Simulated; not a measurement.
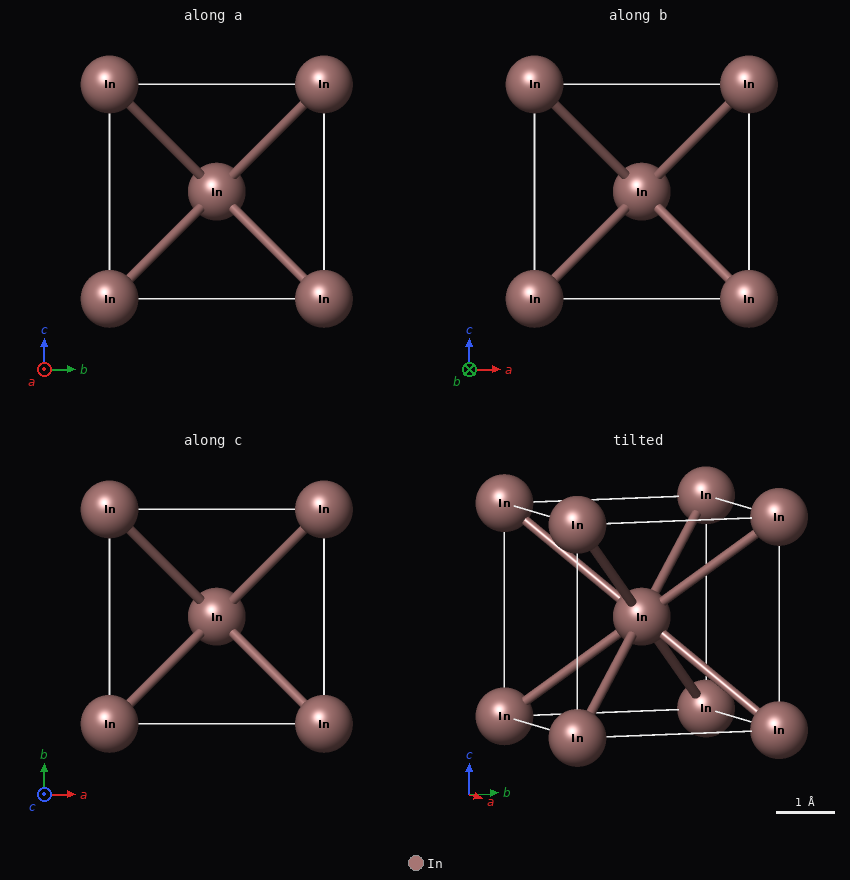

The figure gives a ball-and-stick picture of the atoms, viewed along the a axis, along the b axis, along the c axis and slightly off an axis. The lines enclose the conventional unit cell; boundary atoms appear with their images.

Lattice parameters: a = 3.7134 Å, b = 3.7134 Å, c = 3.7134 Å, α = 90.000°, β = 90.000°, γ = 90.000°.

Write down what is shown as a CIF in P1 with every atom of the cell.

```cif
data_structure
_symmetry_space_group_name_H-M 'P 1'
_symmetry_Int_Tables_number 1
_cell_length_a 3.7134
_cell_length_b 3.7134
_cell_length_c 3.7134
_cell_angle_alpha 90.000
_cell_angle_beta 90.000
_cell_angle_gamma 90.000
_cell_volume 51.21
loop_
_atom_site_label
_atom_site_type_symbol
_atom_site_fract_x
_atom_site_fract_y
_atom_site_fract_z
_atom_site_occupancy
In1 In 0.0000 0.0000 0.0000 1
In2 In 0.5000 0.5000 0.5000 1
```

The initial geometry was a structure type filled with this element by a generator (whether the element takes this form wasn't checked). Earlier steps of the study may have refined or changed the cell and positions. The program was used for an electronic-structure calculation on it.

Time and hardware: the r2SCAN equation of state behind this took 6.2 s of wall time on one thread of Intel Xeon Platinum 8259CL (Skylake/Cascade Lake). The command was `dft run input.yaml --threads 1 --pin off --max-ram 3584MiB --backend cpu --events-out ev --progress --plain --runs-dir out`. The host was shared with other jobs. The program was a development build.
